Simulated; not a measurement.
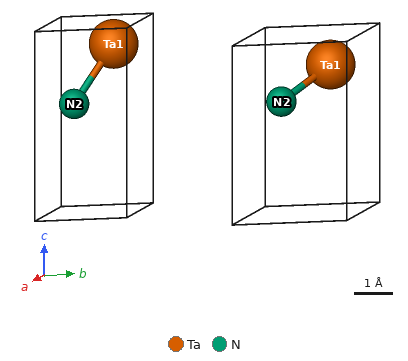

Two geometries of a crystal of TaN (a generated structure, set up in P3m1) (coarse preliminary run), drawn at one scale. One is the start of a relaxation, the other its converged end. A ball-and-stick model of the cell of the calculation, seen slightly off an axis.

Method: DFT PBE, scalar-relativistic, plane waves, PAW. Settings: plane-wave cutoff 420 eV; k-point mesh 6 × 6 × 4; occupations gaussian; smearing width 0.1 eV; no spin polarisation; cell and atoms relaxed; force threshold 0.04 eV/Å; at most 70 steps.

### Which of the two is the end point?

The right one is the relaxed one. The largest moves relative to the cell, 0.29 Å, are those of Ta1 and N2. Ta1 goes along −c. By element the largest moves are Ta 0.29 Å, N 0.29 Å. The volume changes by +46.8 %, with a = b 2.522 → 3.145 Å (+24.7 %), c 5.117 → 4.829 Å (−5.6 %). Near-neighbour distances that change, for instance: Ta1–Ta1 2.522 → 3.145 Å, Ta1–N2 2.057 → 1.981 Å. Bond angles that change, for instance: Ta1–N2–Ta1 75.6° → 105.1°. The space group stays P3m1 (No. 156). After 12 accepted moves (14 points after the start) the energy has fallen by 2048 meV per atom. Largest force component: 1.5 eV/Å at the start, 0.019 eV/Å at the end. Pressure: 48.92 GPa at the start and 0.14 GPa at the end. At 2 points the geometry stayed and the basis and grid were re-selected for the new cell (energy shift of 97.5 meV per atom at most each time). The run took 14 s on 1 thread of AMD EPYC 7B13 (Zen 3), with other jobs on the host, peak memory 0.37 GiB.

Limits of the set-up: without a dispersion correction the spacing of layers or molecules that only dispersion holds together is unreliable.
